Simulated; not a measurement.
## Geometry relaxation of Gd5N (part 1 of 4)

System: Gd5N (slab, 6 atoms in the cell).
Method: DFT PBE+U, scalar-relativistic, plane waves, PAW, Ueff = 6 eV on Gd f, spin-polarised.

The input holds or restrains some coordinates. It belongs to a series of runs on one base structure; here: N put at a top Gd site.

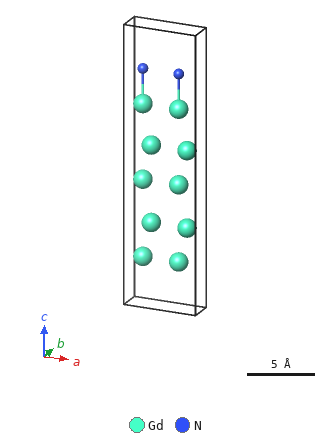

Figure 1. The structure as given in the input (ball-and-stick view of the 2 × 1 repeat of the cell, with the vacuum cut short, seen slightly off an axis). An atom can appear more than once, as a periodic image.

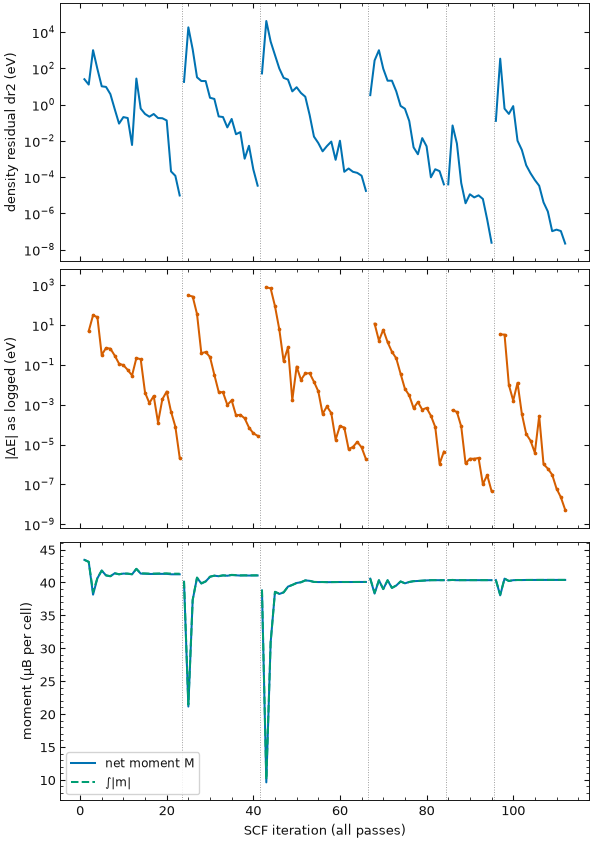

Figure 2. Convergence of the self-consistent field: density residual dr2, size of the energy change and magnetic moment against the SCF iteration. The dotted lines part the SCF passes of the relaxation: geometry steps, rejected trials and re-solves on a re-selected basis. The 6 passes take 11 to 25 iterations each, 112 in all. The net moment goes from 43.4 to 40.4 μB per cell, with excursions between 9.6 and 43.4 on the way.

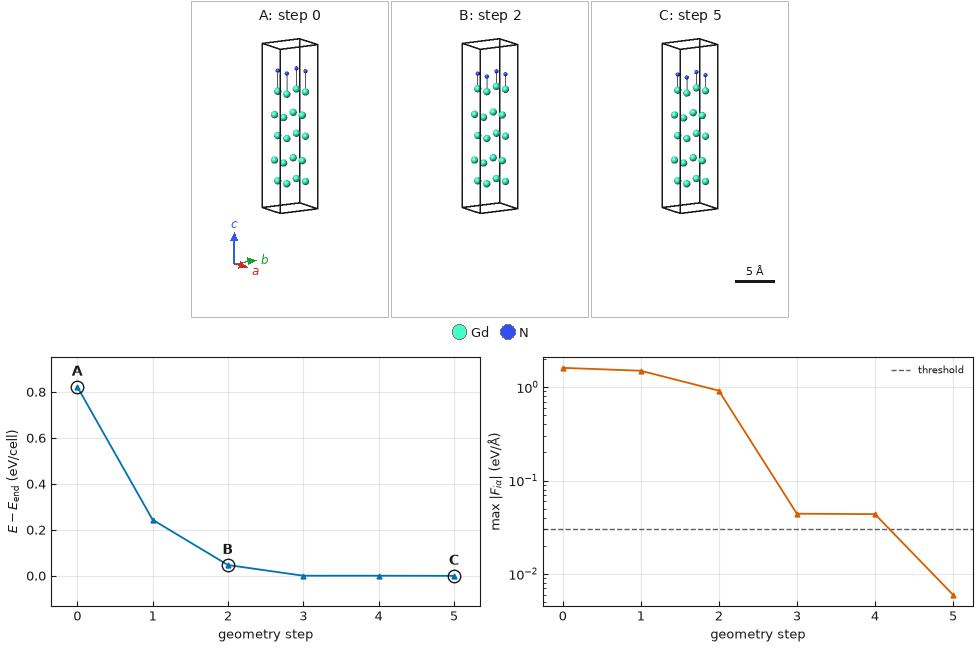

Figure 3. Frames of the restrained relaxation (ball-and-stick view of the 2 × 2 repeat of the cell, with the vacuum cut short, seen slightly off an axis) above the curves, on which the letters mark them (the first geometry is step 0 here and step 1 in the log).

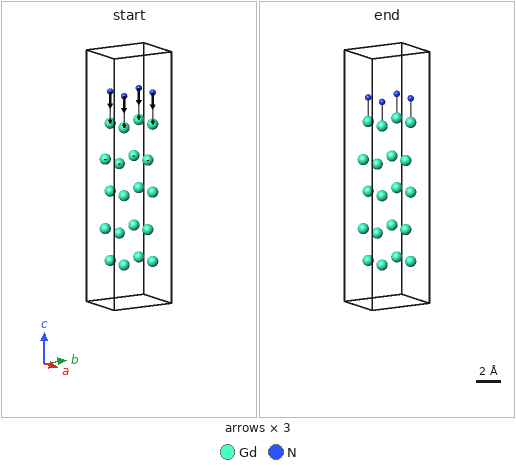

Figure 4. Before (left) and after (right) the restrained relaxation, at one scale (ball-and-stick view of the 2 × 2 repeat of the cell, with the vacuum cut short, seen slightly off an axis). The black arrows give the displacements, magnified 3 times. The atom that moves furthest is N6 (0.49 Å). By element the largest moves are N 0.49 Å, Gd 0.15 Å. The cell stays as it was. Among the contacts that change: Gd5–N6 2.680 → 2.042 Å. After 5 geometry steps the energy has fallen by 0.823 eV per cell of the calculation. The largest force component left free by the constraints goes from 1.6 to 0.006 eV/Å. (Atoms are counted from 1 in the order of the input.)

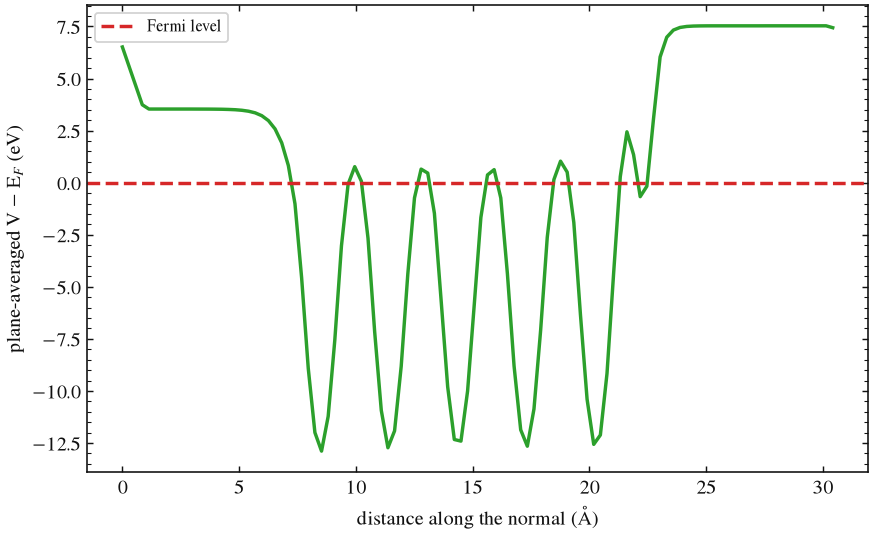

Figure 5. Plane average of the electrostatic potential energy of an electron across the cell, from the Fermi level. The vacuum level lies 7.53 eV above the Fermi level on the upper side and 3.54 eV on the lower.

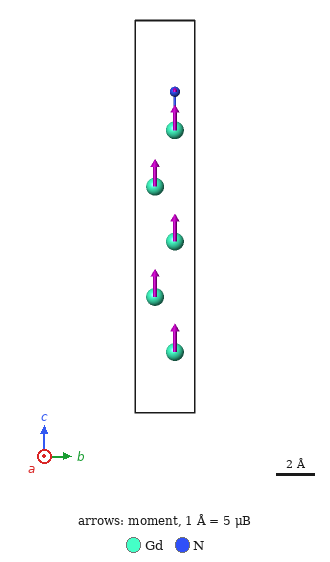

Figure 6. Magnetic moments of the sites as pink arrows (ball-and-stick view of the cell of the calculation, with the vacuum cut short, along the a axis); small moments hardly show. The run is collinear, so the axis drawn is arbitrary. Site moments: Gd1 (7.64 μB); Gd2 (7.48 μB); Gd3 (7.47 μB); Gd4 (7.39 μB); Gd5 (6.83 μB); N6 (1.13 μB). They are counted near the atoms and needn't add up to the moment of the cell. Atoms are counted from 1 in the order of the input.

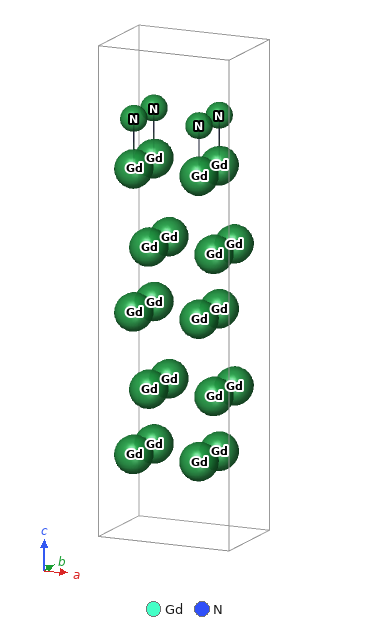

Figure 7. Isosurfaces of the spin density at +0.5 (green) and −0.5 e/Å³ (red), seen slightly off an axis. Sticks mark near contacts. The cell of the calculation (6 atoms) carries 40.4 μB net. Only one sign reaches the isovalue. The fields are those of the smooth PAW valence density.

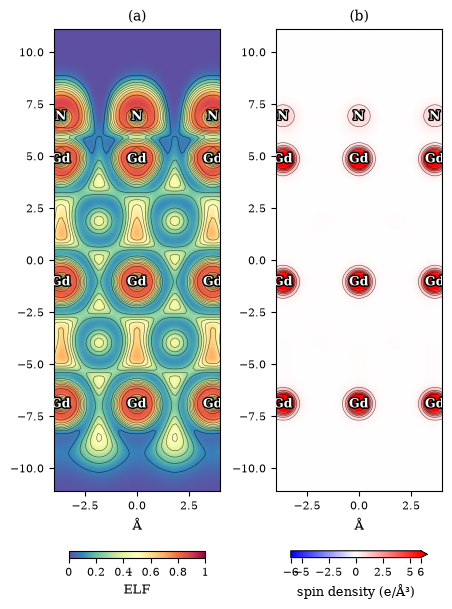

Figure 8. (a) electron localisation function; (b) spin density on the (010) plane of the calculation cell, a cut from vacuum to vacuum. Gd–N (2.04 Å): the ELF peaks at about 0.80 in the valence shell of N, 0.6 Å from its nucleus, and drops to about 0.35 between the two atoms. The strong features right at Gd lie inside the PAW spheres (semicore, d or f shells) and say nothing about bonding. The cell of the calculation (6 atoms) carries 40.4 μB net.

The input that produced these results follows, with the program's output.

The input:
```yaml
crystal:
  lattice:
    - [3.6515676241, 0.0, 0.0]
    - [-1.8257838121, 3.1623503261, 0.0]
    - [0.0, 0.0, 30.7056920173]
  atoms:
    - { symbol: Gd, position: [0.3333333333, 0.6666666667, 0.2768216393], spin: 8.39 }
    - { symbol: Gd, position: [0.6666666667, 0.3333333333, 0.3721271938], spin: 8.23 }
    - { symbol: Gd, position: [0.3333333333, 0.6666666667, 0.4680977266], spin: 8.25 }
    - { symbol: Gd, position: [0.6666666667, 0.3333333333, 0.5641222731], spin: 8.18 }
    - { symbol: Gd, position: [0.3333333333, 0.6666666667, 0.6555707308], spin: 8.34 }
    - { symbol: "N", position: [0.3333333333, 0.6666666667, 0.7428509654], spin: 3.0 }
basis:
  ecutwfc: 420
kpoints:
  mp_grid: { grid: [9, 9, 1] }
hamiltonian:
  xc: pbe
  hubbard: { sites: [{ species: Gd, l: f, u_eff: 6.0 }] }
scf:
  occupations: { method: gaussian, width: 0.1 }
  lower_state_search: "off"
output:
  forces: true
  eigenvalues: true
  populations: true
  write_density: true
  write_potential: true
  elf: true
  volumetric_format: npy
magnetization:
  spin_polarized: true
relax:
  adjacent_minimum: "off"
  f_tol: 0.03
  max_steps: 70
  constraints: [{ sites: [0, 1] }]
efield:
  axis: 3
  dipole_correction: true
  ramp_width: 0.04
```

Launch command:
```bash
dft run input.yaml --threads 4 --pin off --max-ram 10240MiB --backend cpu --events-out ev --progress --plain --runs-dir out
```

What the program printed:
```
Gd: projections on atomic orbitals take those of the free atom [Kr 4d10] 4f7 5s2 5p6 5d1 6s2, of charge +0.00 (hamiltonian.pseudopotentials.projection_atoms); the dataset's partial waves leave at most 2.5e-4 of an orbital's norm unspanned inside its sphere
N: projections on atomic orbitals take those of the free atom [He] 2s2 2p3, of charge +0.00 (hamiltonian.pseudopotentials.projection_atoms); the dataset's partial waves leave at most 9.3e-9 of an orbital's norm unspanned inside its sphere
Engine: dft, aarch64-unknown-linux-gnu
Pseudopotentials: kind: paw
Pseudopotential: Gd, paw, valence charge 18, recommended cutoff 420 eV (normal), Gd.paw
Pseudopotential: N, paw, valence charge 5, recommended cutoff 420 eV (normal), N.paw
Functional definition: PBE
  parameter kappa = 0.804
  parameter beta = 0.06672455060314922
  exchange = pbe_x(kappa = kappa, mu = beta*pi^2/3)
  correlation = pbe_c(beta = beta)
Crystal: 6 atoms, lattice volume = 354.575 Å³
Basis set: ecut = 420 eV, 6835 PW (Γ), exchange–correlation on 50×50×432 points (8 copies of the dense FFT grid, shifted against one another)
Bands: 84, of which v1, the nominal top of the filled ones, is band 48 counted from 1 (47 counted from 0)
Symmetry: 6 space group operations
k-points: 12 of 81 (time reversal used)
Non-local potential: Gd, projectors of the file, l = 0: 3, l = 1: 2, l = 2: 2, l = 3: 3
Non-local potential: N, projectors of the file, l = 0: 2, l = 1: 2, l = 2: 1
PAW form: soft (Blöchl's): semilocal exchange-correlation on the pseudo side does not see the compensation charge
PAW one-centre angular grid: Gd, 590 points (default); XC on 64 Gauss nodes
PAW one-centre angular grid: N, 110 points (default); XC on 64 Gauss nodes
Initial density: superposition of atomic densities (neutral atoms: chi_scale 0, normalization atom)
Starting moments: Σ|m| = 44.39 μB on 6 of 6 sites
Initial wavefunctions: pseudopotential atomic-orbital guess
Functional: x = pbe(κ = 0.804, μ = 0.2195149727645171), c = pbe(β = 0.06672455060314922)
```

Run time: the PBE+U relaxation behind this (6 atoms in its input) took 4.7 min (wall time) on 4 threads of Arm Neoverse V2, with a peak memory of 1.4 GiB. The host was shared, so the time is rough. The program was a development build.
